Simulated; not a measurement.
# Calculations on HfTe₂

### Relaxation

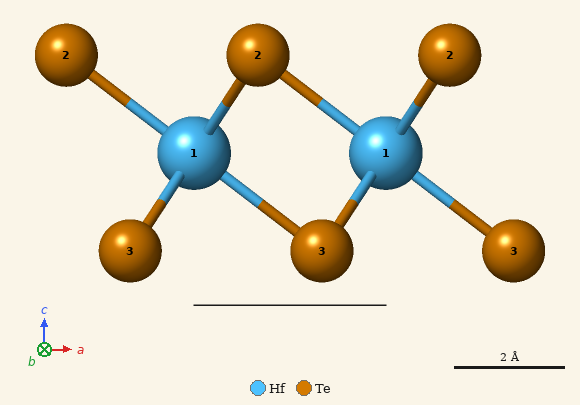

This is the input geometry for a relaxation of a slab of composition HfTe$_{2}$. A ball-and-stick model of the 1 × 2 repeat of the cell, outlined in the plane, without the vacuum, seen along the b axis.

Case: biaxial strain +0.040, atoms relaxed.

These are results of DFT PBE+D3(BJ), scalar-relativistic, plane waves, PAW, not measurements.

Input file:
```yaml
crystal:
  lattice:
    - [4.0609340508, 0.0, 0.0]
    - [-2.0304670254, 3.5168720511, 0.0]
    - [0.0, 0.0, 32.0]
  atoms:
    - { symbol: Hf, position: [0.0, 0.0, 0.5] }
    - { symbol: Te, position: [0.3333333333, 0.6666666667, 0.5560914812] }
    - { symbol: Te, position: [0.6666666667, 0.3333333333, 0.4439085188] }
  periodic: [true, true, false]
basis:
  ecutwfc: 420
kpoints:
  mp_grid: { grid: [12, 12, 1] }
  band_path:
    path:
      - [0, 0, 0]
      - [0.5, 0, 0]
      - [0.333333333333, 0.333333333333, 0]
      - [0, 0, 0]
    npoints: 8
hamiltonian:
  xc: pbe
  dispersion: d3bj
scf:
  occupations: { method: gaussian, width: 0.1 }
output:
  forces: true
  stress: true
  eigenvalues: true
relax:
  adjacent_minimum: "off"
  f_tol: 0.01
  max_steps: 40
```

Question: Where does the relaxation end?

Answer: The largest moves relative to the layer's centre, 0.073 Å, are those of Te2 and Te3. Te2 goes along the normal (−c). Hf stays in place. The lattice vectors keep their values. Some distances before and after: Hf1–Te2 2.953 → 2.909 Å. After 2 accepted moves (4 points after the start) the energy has fallen by 44.4 meV per cell of the calculation. Largest force component: 0.6 eV/Å at the start, 0.0036 eV/Å at the end. The line search rejected the trial step at point 1 of the run, counted from 0. 1 step only repeated the SCF at the same geometry.

The structure at the end:

```
Hf Te
1.0
     4.06093    0.00000    0.00000
    -2.03047    3.51687    0.00000
     0.00000    0.00000   32.00000
Hf Te
1 2
Direct
  0.00000 0.00000 0.50000
  0.33333 0.66667 0.55380
  0.66667 0.33333 0.44620
```

After the run, drawn alike:

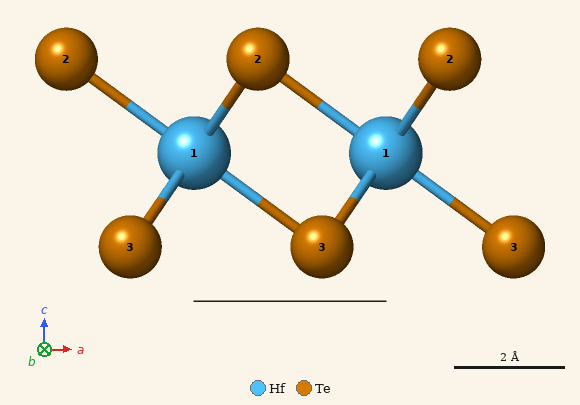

### Relaxation

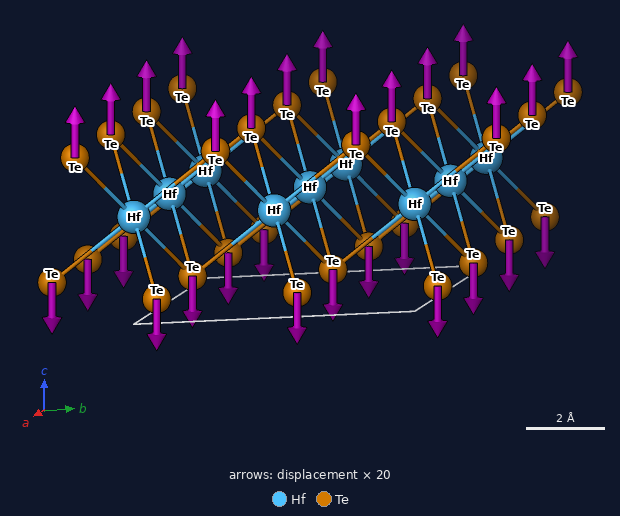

A relaxation of a slab of composition HfTe2. The starting structure is drawn; purple arrows show the displacements, 20 times their true length.

The picture is a ball-and-stick view of the 2 × 2 repeat of the cell, outlined in the plane, without the vacuum, seen slightly off an axis.

Case: biaxial strain -0.040, atoms relaxed.

The calculation used DFT PBE+D3(BJ), scalar-relativistic, plane waves, PAW.

The input:
```yaml
crystal:
  lattice:
    - [3.7485545084, 0.0, 0.0]
    - [-1.8742772542, 3.2463434317, 0.0]
    - [0.0, 0.0, 32.0]
  atoms:
    - { symbol: Hf, position: [0.0, 0.0, 0.5] }
    - { symbol: Te, position: [0.3333333333, 0.6666666667, 0.5560914812] }
    - { symbol: Te, position: [0.6666666667, 0.3333333333, 0.4439085188] }
  periodic: [true, true, false]
basis:
  ecutwfc: 420
kpoints:
  mp_grid: { grid: [12, 12, 1] }
  band_path:
    path:
      - [0, 0, 0]
      - [0.5, 0, 0]
      - [0.333333333333, 0.333333333333, 0]
      - [0, 0, 0]
    npoints: 8
hamiltonian:
  xc: pbe
  dispersion: d3bj
scf:
  occupations: { method: gaussian, width: 0.1 }
output:
  forces: true
  stress: true
  eigenvalues: true
relax:
  adjacent_minimum: "off"
  f_tol: 0.01
  max_steps: 40
```

Which element moves most?

Tellurium: up to 0.069 Å, against 0.000 Å for hafnium.

What did the optimiser do to the structure, and how much energy did it gain?

The largest moves relative to the layer's centre, 0.069 Å, are those of Te2 and Te3. Te2 goes along the normal (+c). Hf stays in place. The lattice vectors keep their values. Among the contacts that change: Hf1–Te2 2.812 → 2.856 Å. After 2 accepted moves (4 points after the start) the energy has fallen by 48.6 meV per cell of the calculation. The largest force component goes from 0.73 to 0.0053 eV/Å. The line search rejected the trial step at point 1 of the run, counted from 0. 1 step only repeated the SCF at the same geometry. The run took roughly 70 core-seconds on a shared host.

### A change

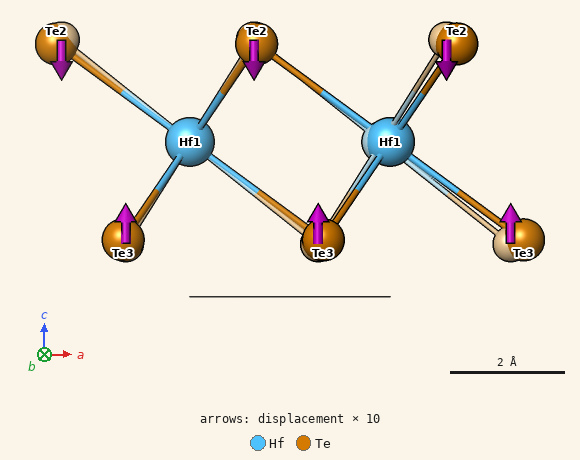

A slab of composition HfTe₂, drawn pale, and a changed version of it, drawn solid. The purple arrows show how the atoms are displaced (without the part that the change of the cell carries along), magnified 10 times. Style: ball-and-stick. Shown: the 1 × 2 repeat of the cell, outlined in the plane, without the vacuum, along the b axis.

Level of theory: DFT PBE+D3(BJ), scalar-relativistic, plane waves, PAW. (plane-wave cutoff 420 eV; k-point mesh 12 × 12 × 1; occupations gaussian; smearing width 0.1 eV; no spin polarisation)

**What was done to the structure, and with what result?**

The sheet is strained in its plane (biaxially) by +4.0 %. The atoms are relaxed. It costs 20.1 meV per atom. It is metallic before and after. In the plane the drawn cell goes a 3.905 → 4.061 Å (+4.0 %), b 7.809 → 8.122 Å (+4.0 %). The largest moves relative to the cell and the layer's centre, 0.073 Å, are those of Te2 and Te3. Te2 goes along the normal (−c). Hf stays in place. Near-neighbour distances before and after: Hf–Te 2.882 → 2.909 Å. The space group stays P-3m1 (No. 164).

### Series

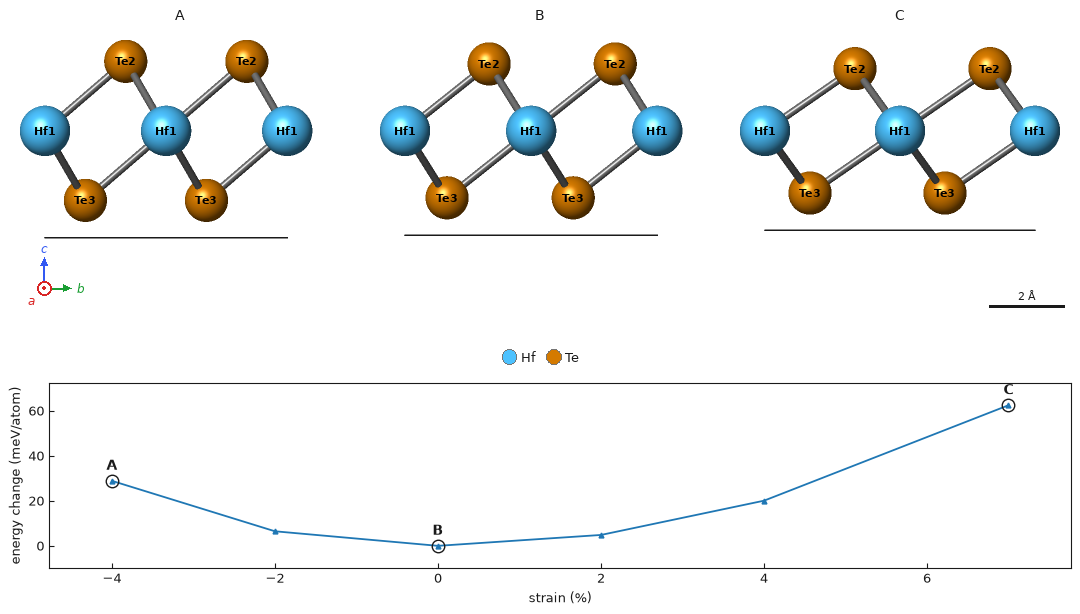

Members of a series of calculations on a slab of composition HfTe2, marked on the first curve. Style: ball-and-stick. Shown: the 2 × 2 repeat of the cell, outlined in the plane, without the vacuum, along the a axis.

Theory: DFT PBE+D3(BJ), scalar-relativistic, plane waves, PAW. Settings: plane-wave cutoff 420 eV; k-point mesh 12 × 12 × 1; occupations gaussian; smearing width 0.1 eV; no spin polarisation.

### Describe the series.

A sheet under strain in its plane, biaxially. A (strain −4.0 %): energy change 28.9 meV/atom. B (strain 0.0 %): energy change 0.0 meV/atom. C (strain 7.0 %): energy change 62.5 meV/atom. The rest compares A with C. In the plane the drawn cell goes a 7.497 → 8.356 Å (+11.5 %), b 7.497 → 8.356 Å (+11.5 %). Among the bonded contacts that change: Hf–Te 2.856 → 2.933 Å.
